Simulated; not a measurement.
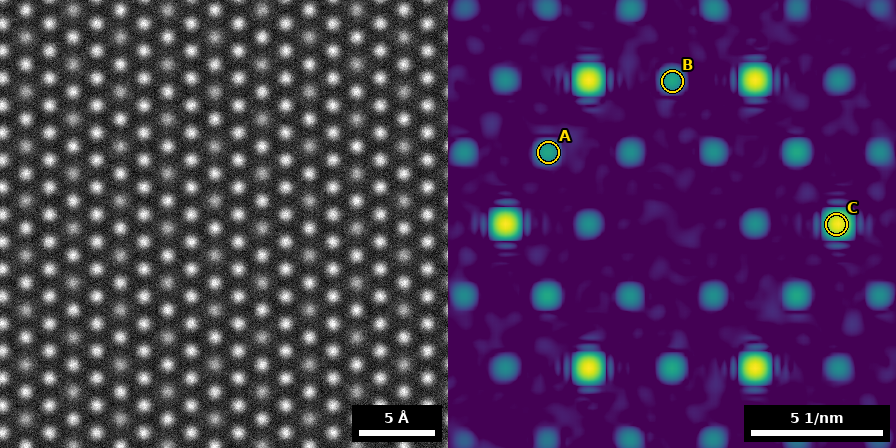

Phase-contrast TEM-like image of a crystal. Simulated in the weak-phase-object approximation with neutral-atom potentials: 300 kV, Cs = −20 µm, defocus +75 Å (negative is underfocus), defocus spread 15 Å, aperture 1.36 1/Å. Shot noise was added.

The right panel is the modulus of the image's Fourier transform on a logarithmic scale.

Which lattice spacings do the marked spots stand for, and what angle do A and B enclose?

A: 1.8 Å, B: 1.8 Å, C: 1.6 Å; A and B enclose about 60°.

The crystal is ScIn₃ (Pm-3m, No. 221) along [111]; the spots are (-2 1 1), (-1 2 -1) and (2 0 -2). Model: the input geometry of an electronic-structure calculation (not necessarily at equilibrium).

Run time: the PBEsol single point behind this (4 atoms in its input) took 2.7 s of wall time on 4 threads (processor not recorded). The program was a development build.
